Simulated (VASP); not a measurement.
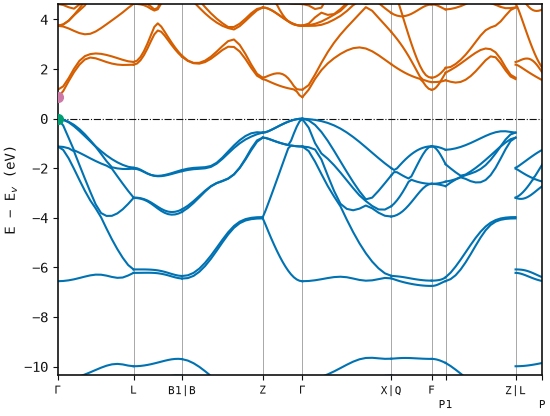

Band structure of Ga$_{2}$AsP, space group R3m, 4 atoms in the primitive cell (a = 3.960 Å, c = 19.402 Å (hexagonal axes)). Method: PBEsol, VASP PAW PBE potentials, release 64 (Ga_d, As, P), no spin polarisation, no spin-orbit coupling, 7×7×7 k mesh, 520 eV cutoff (VASP 6.6.1). Energies are counted from the top of the valence band.

The material is gapped. The gap along this path is 0.87 eV and direct: both edges lie at Γ. Two bands meet at the valence-band top at Γ: it is doubly degenerate (spin aside). The next level lies only 0.02 eV lower. The top valence band spans 2.3 eV and the lowest conduction band 2.7 eV. The direct gaps are 2.81 eV at P1, 2.16 eV at Z and 0.87 eV at Γ.

The PAW data sets were made with another functional. Spin-orbit coupling is left out, which matters for As. LDA, GGA and most meta-GGA functionals understate gaps. The cell was built from a pattern and not relaxed, so its bond lengths can be off. In reduced coordinates of the cell that was run, L is (0, −0.5, 0), B1 is (0.375, −0.312, 0.188), B is (0.312, −0.312, 0.5), Z is (0, 0, 0.5), X is (0.344, −0.344, 0), Q is (0.344, −0.312, 0.344), F is (0.5, 0, 0.5), P1 is (0.469, 0, 0.656) and P is (0, −0.469, 0.344).

Run time: the PBEsol band structure behind this (4 atoms in its input) took 3.7 min of wall time on one MPI rank of AMD EPYC 7R13 (Zen 3). Command: `mpirun -np 1 vasp_std > vasp.out`. The host was shared, so the time is rough.
